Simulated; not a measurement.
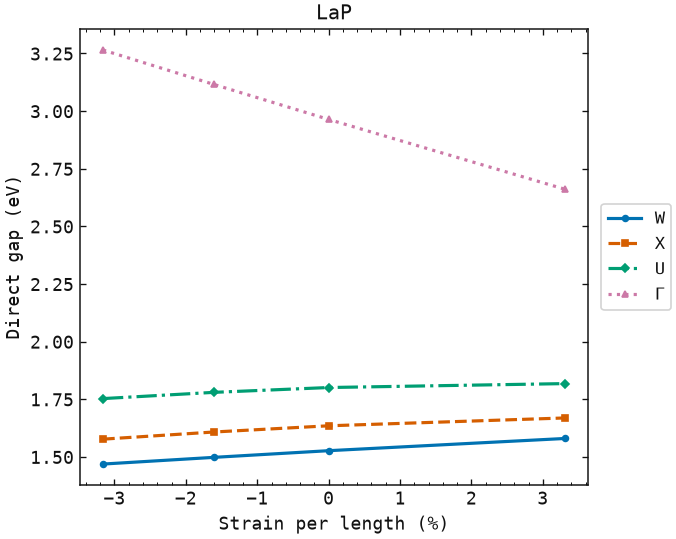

Direct gap at each named k point. The names follow the standardised cell of this lattice; in reduced coordinates of the cell that was run, W is (−0.5, −0.25, 0.25), X is (−0.5, −0.5, 0) and U is (−0.375, −0.375, 0.25).

System: zincblende LaP, space group F-43m (No. 216), 2 atoms in the primitive cell, relaxed with r2SCAN; unstrained, cubic a = 6.633 Å. All lengths are scaled by the strain listed; symmetry fixes the atoms. Points keep the names and reduced coordinates of the unstrained primitive cell. Computed with an electronic-structure code: PBE, built-in PAW set, no spin polarisation, no spin-orbit coupling, 6×6×6 k mesh, 420 eV cutoff, Fermi-Dirac smearing of 0.02 eV.

> How does each gap move from −3.16 % to +3.31 %?

W rises by 0.11 eV, X rises by 0.09 eV, U rises by 0.07 eV and Γ falls by 0.60 eV.

> How fast do these gaps move with strain?

Straight lines through the points have slopes of +17 at W, +14 at X, +10 at U and −93 at Γ (meV for each 1 % of strain).

The values:
| strain | W (eV) | X (eV) | U (eV) | Γ (eV) |
| --- | --- | --- | --- | --- |
| −3.16 % | 1.47 | 1.58 | 1.75 | 3.27 |
| −1.61 % | 1.50 | 1.61 | 1.78 | 3.12 |
| 0 % | 1.53 | 1.64 | 1.80 | 2.96 |
| +3.31 % | 1.58 | 1.67 | 1.82 | 2.66 |

The smallest gap over all k points computed is 1.42, 1.49, 1.53 and 1.58 eV in turn; it lies up to 0.05 eV under the lowest value plotted. Spin-orbit coupling is left out, which matters for La. Semilocal functionals put the empty 4f levels of La too low. LDA, GGA and most meta-GGA functionals understate gaps. The usual form of LaP is rocksalt.

Run times: 4 timed runs behind this (PBE single point; inputs of 2 atoms) took 0.85 to 1.8 s of wall time each, on 4 threads of Arm Neoverse V1 (where recorded). Launch command of the longest: `dft run input.yaml --threads 4 --pin off --max-ram 3686MiB --backend cpu --events-out ev --progress --plain --runs-dir out`. Some hosts were shared, and the program was a development build.
